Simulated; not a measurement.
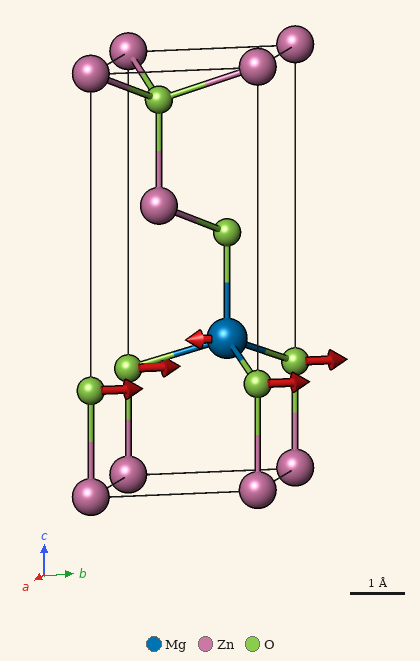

One vibrational mode of crystalline MgZn$_{2}$O$_{3}$ (a generated structure) at the zone centre. The red arrows give the relative displacements of the atoms. The picture is a ball-and-stick view of the cell of the calculation, seen slightly off an axis.

Method: DFT PBE, scalar-relativistic, plane waves, PAW.

Input file:
```yaml
crystal:
  lattice:
    - [3.2676649633, -2.89e-08, 0.0]
    - [-1.6338324566, 2.8298808837, 0.0]
    - [0.0, 0.0, 7.9647436933]
  atoms:
    - { symbol: Mg, position: [0.3333333333, 0.6666666667, 0.3304374696] }
    - { symbol: Zn, position: [0.0, 0.0, 0.0018500494] }
    - { symbol: Zn, position: [0.6666666667, 0.3333333333, 0.6666269976] }
    - { symbol: O, position: [0.0, 0.0, 0.252736108] }
    - { symbol: O, position: [0.6666666667, 0.3333333333, 0.9174382242] }
    - { symbol: O, position: [0.3333333333, 0.6666666667, 0.5809111512] }
basis:
  ecutwfc: 420
kpoints:
  mp_grid: { grid: [12, 12, 4] }
hamiltonian:
  xc: pbe
scf:
  occupations: { method: fixed }
output:
  eigenvalues: true
phonons:
  method: dfpt
  dielectric: true
  rigid_motions: translations
  eigenvectors: true
  qmesh: [3, 3, 1]
  temperatures: { t_max: 1000, t_step: 100 }
  qpath:
    path:
      - [[0.0, 0.0, 0.0], [0.5, 0.0, 0.0], [0.33333333, 0.33333333, 0.0], [0.0, 0.0, 0.0], [0.0, 0.0, 0.5], [0.5, 0.0, 0.5], [0.33333333, 0.33333333, 0.5], [0.0, 0.0, 0.5]]
      - [[0.5, 0.0, 0.5], [0.5, 0.0, 0.0]]
      - [[0.33333333, 0.33333333, 0.5], [0.33333333, 0.33333333, 0.0]]
    npoints: 8
```

Launched with:
```bash
dft run input.yaml --threads 4 --pin off --max-ram 8192MiB --backend cpu --events-out ev --progress --plain --runs-dir out
```

Frequencies are those without the non-analytic (LO–TO) term.

Q: Give the symmetry, activity and frequency of this mode.

A: This is the E mode (doubly degenerate; one member of the set is drawn) at 62.2 meV, optical level 8 of 10, counted from below, infrared- and Raman-active by symmetry. The Zn (1c) atoms stay at rest; the Zn (1a) and O (1b) atoms hardly move; the O (1a) sublattice moves against the Mg and O (1c) sublattices, along b; it stretches the shortest Mg–O bonds (1.99 Å); the kinetic energy is shared as O 62 %, Mg 38 %. Its infrared intensity is 14 (D/Å)²/amu for the set.

Cost: the PBE phonon run behind this needed 13 min (wall time) on 4 threads of Arm Neoverse V2, with a peak memory of 2.7 GiB. The host was shared with other jobs. The program was a development build.
